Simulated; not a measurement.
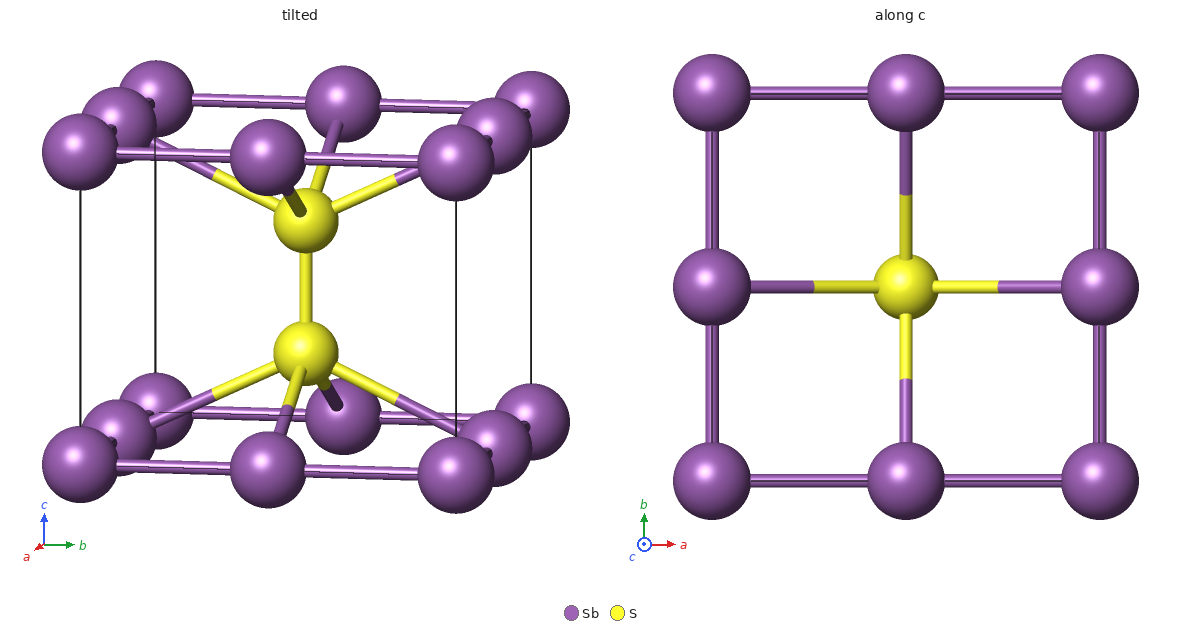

Drawn in the ball-and-stick manner and seen slightly off an axis and along the c axis. The conventional unit cell is outlined; an atom on or near a face, edge or corner is repeated at each equivalent position. Cell: a = 5.77 Å, b = 5.77 Å, c = 4.76 Å, α = 90.00°, β = 90.00°, γ = 90.00°.

The cell started as a random cell made by a generator, so it need not be a real form of the compound. Earlier steps of the study, as a rule a relaxation of our own, may have changed the cell and positions, so they can lie some per cent off the listed ones. It went into a calculation with the program.

### What structure is drawn here?

Formula: Sb₃S₂. Its lattice is primitive tetragonal, its space group P4/mmm (No. 123). Atoms per cell: 5 (3 Sb, 2 S). Counting contacts within bonding distance, the coordination numbers are Sb 4 to 6 (mean 5.3) and S 5.

Results below were computed with DFT PBE, scalar-relativistic, plane waves, PAW; the settings were plane waves up to 420 eV, k-point mesh 8×8×8, Gaussian smearing of 0.1 eV, no spin polarisation.

### Metal or not?

No gap: in this calculation bands cross the Fermi level.

### Predict the Bader charges.

Sb -0.09 to +0.38 e; S -0.34 e.

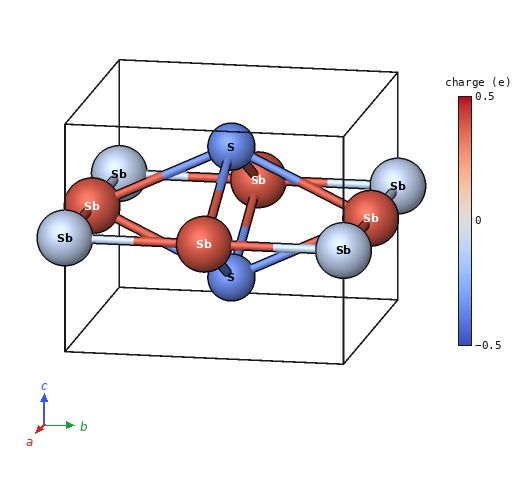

The atoms coloured by those charges. The run's cell of 5 atoms is drawn, so axes and origin can differ from the first picture.

### Can this geometry be taken as optimised?

Yes. All forces vanish to within 0.01 eV/Å. The pressure is 0.0 GPa, close to zero.

The PBE single point behind this (5 atoms in its input) needed 2 min (wall time) on one thread of Arm Neoverse V2, with a peak memory of 0.76 GiB. Launch command: `dft run input.yaml --threads 1 --pin off --max-ram 2560MiB --backend cpu --events-out ev --progress --plain --runs-dir out`. The host was shared with other jobs. The program was a development build.
